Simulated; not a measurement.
System: KSmS₂.

```cif
data_structure
_symmetry_space_group_name_H-M 'P 1'
_symmetry_Int_Tables_number 1
_cell_length_a 7.0979
_cell_length_b 4.0979
_cell_length_c 7.7193
_cell_angle_alpha 90.000
_cell_angle_beta 107.848
_cell_angle_gamma 90.000
_cell_volume 213.72
loop_
_atom_site_label
_atom_site_type_symbol
_atom_site_fract_x
_atom_site_fract_y
_atom_site_fract_z
_atom_site_occupancy
S1 S 0.76499 0.00000 0.29497 1
S2 S 0.26499 0.50000 0.29497 1
S3 S 0.73501 0.50000 0.70503 1
S4 S 0.23501 0.00000 0.70503 1
Sm1 Sm 0.00000 0.50000 0.50000 1
Sm2 Sm 0.50000 0.00000 0.50000 1
K1 K 0.00000 0.00000 0.00000 1
K2 K 0.50000 0.50000 0.00000 1
```

Space group R-3m; built by placing these elements on a known structure type; the SCF solution may not be the lowest one; Hubbard U of 4.46 eV on Sm f only; site moments Sm: +5.1 μB (×2) in one cell of 8 atoms, with smaller moments on S (up to −0.07 μB) (parallel moments (a ferromagnetic arrangement) in this solution); spin-polarised.

Level of theory: DFT, PAW plane waves, PBE+U.

### Predict the electron localisation function between the atoms.

Sm–S (2.80 Å): the ELF peaks at about 0.85 in the valence shell of S, 0.8 Å from its nucleus, and drops to about 0.20 between the two atoms; no shared electron pair shows on this line.
K–S (3.21 Å): the ELF peaks at about 0.85 in the valence shell of S, 0.9 Å from its nucleus, and drops to about 0.05 between the two atoms; a largely ionic contact.

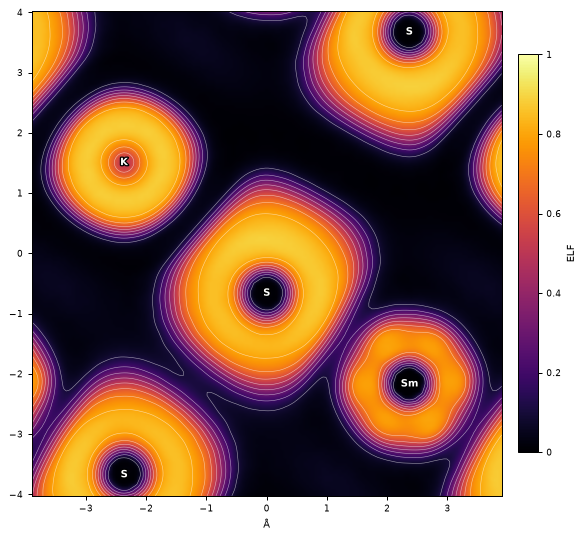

Computed electron localisation function on the (010) plane of the calculation cell with its axes reversed. 

In a PAW calculation such maps are meaningful between the atoms, not at the nuclei.

The run behind this (8 atoms in its input) took 1.8 min (wall time) on one thread (processor not recorded). The program was a development build.
